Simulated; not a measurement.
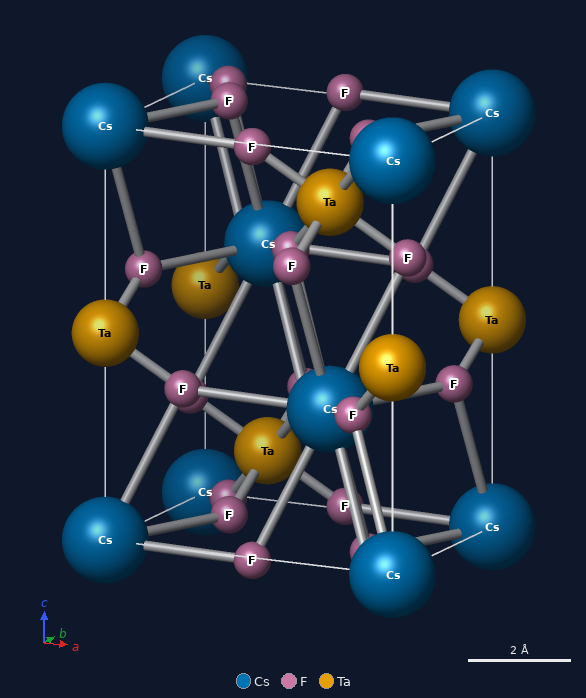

Ball-and-stick model, viewed slightly off an axis. Lines trace the edges of the conventional unit cell. Cell: a = 7.90 Å, b = 7.90 Å, c = 8.20 Å, α = 90.00°, β = 90.00°, γ = 120.00°.

The model is a generated cell, made by putting these elements into a known structure type (the compound may or may not exist in this form); its atoms and cell weren't optimised. It was run through an electronic-structure code as a DFT input.

**What structure is drawn here?**

The structure is one of CsTaF6. Its lattice is rhombohedral (trigonal R), its space group R-3 (No. 148). In the cell are 3 Cs, 3 Ta, 18 F, which makes 3 formula units. About every Cs there are twelve F at about 3.1 to 3.4 Å. Each F is bonded to two Cs and one Ta (about 3.1 to 3.4 Å to Cs, 1.9 Å to Ta). Ta is linked to six F in an octahedral arrangement at about 1.9 Å. With all bonds counted the structure is a three-dimensional framework. Leaving out the bonds to Cs, what remains is separate TaF6 groups.

Method: DFT, PAW plane waves, PBE; an energy cutoff of 420 eV, k-points about 0.24 Å⁻¹ apart, cold smearing of 0.15 eV, no spin polarisation.

**Is the electronic structure metallic or gapped?**

An insulator at this level, with a gap of 6.93 eV on the k-mesh.

**How are the electrons shared out in a Bader analysis?**

Cs +0.96 e; Ta +3.19 e; F -0.69 e.

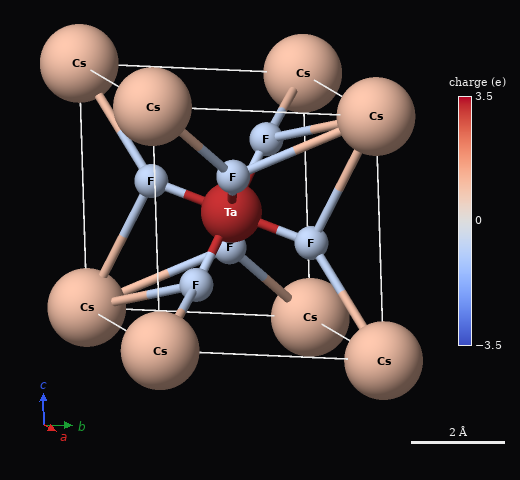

The atoms coloured by those charges. The run's cell of 8 atoms is drawn, so axes and origin can differ from the first picture.

**Does the calculation find this structure at rest?**

No. The largest force is 1.22 eV/Å, on F. The pressure is 6.1 GPa, so the cell would expand.

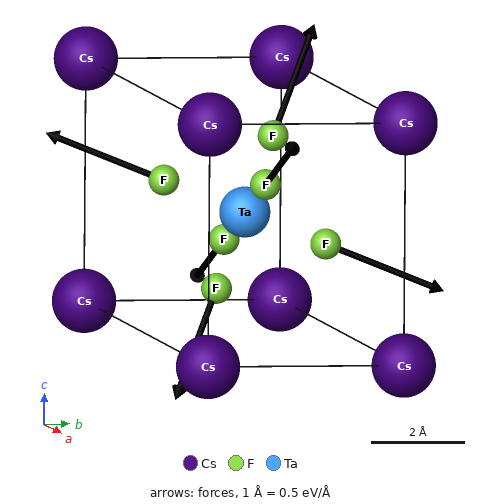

The forces as arrows. The run's cell of 8 atoms is drawn, so axes and origin can differ from the first picture.

Run time: the run behind this (8 atoms in its input) took 79 s of wall time on one thread (processor not recorded). The program was a development build.
